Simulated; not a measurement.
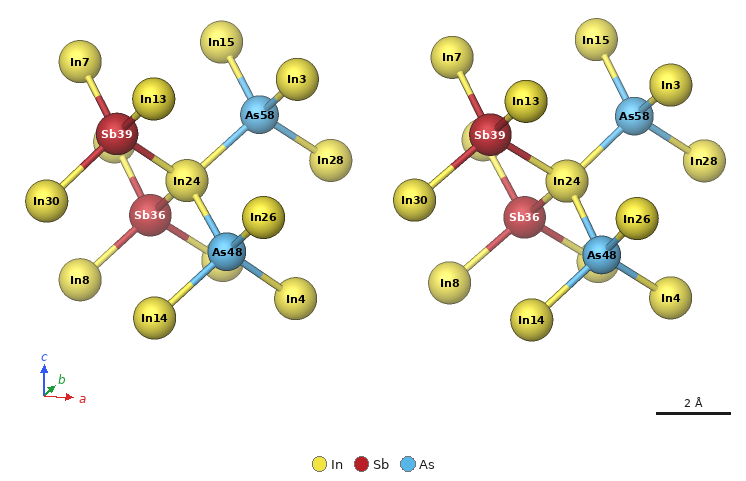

Two geometries of crystalline In₃₂Sb₈As₂₄ (a generated structure, set up in P1), drawn at one scale. One is the start of a relaxation, the other its converged end. A ball-and-stick model of the atoms within 5.0 Å of the atom that moves most (axes of the cell of the calculation (origin shifted)), seen slightly off an axis.

These are results of an electronic-structure code, DFT, PBEsol, PAW, plane waves, not measurements. Settings: plane-wave cutoff 420 eV; k-point mesh 1 × 1 × 1; mesh shifted by (0.25, 0.25, 0.25); no spin polarisation; cell relaxed at fixed shape; force threshold 0.03 eV/Å; at most 80 steps.

**Which one is relaxed?**

The right one is the relaxed one. The atom that moves furthest relative to the cell is an In atom (0.21 Å along +a). Largest moves by element: In 0.21 Å, As 0.11 Å, Sb 0.08 Å. The drawn cell changes as follows: a = b = c 12.391 → 12.387 Å (0.0 %); the volume changes by −0.1 %. Among the contacts that change: In–Sb 2.632 → 2.801 Å, In–Sb 2.652 → 2.778 Å, In–Sb 2.664 → 2.786 Å, In–Sb 2.689 → 2.797 Å. Among the angles between lasting bonds that change: As–In–As 107.3° → 113.3°, Sb–In–Sb 110.2° → 104.7°, In–As–In 109.8° → 105.5°. The space group stays P1 (No. 1). The energy falls by 34.3 meV per atom in 4 geometry steps. Largest force component: 1.6 eV/Å at the start, 0.0098 eV/Å at the end. The pressure goes from 0.42 to 0.00 GPa.

Run time: the run behind this (64 atoms in its input) took 11 s of wall time on one NVIDIA GB300 GPU, with 8 threads of Arm Neoverse V2. The command was `dft run in.yaml --threads 8 --pin off --max-ram 118750MiB --runs-dir r --events-out ev --progress --plain --backend cuda --devices 0,`. The host was shared with other jobs. The program was a development build.
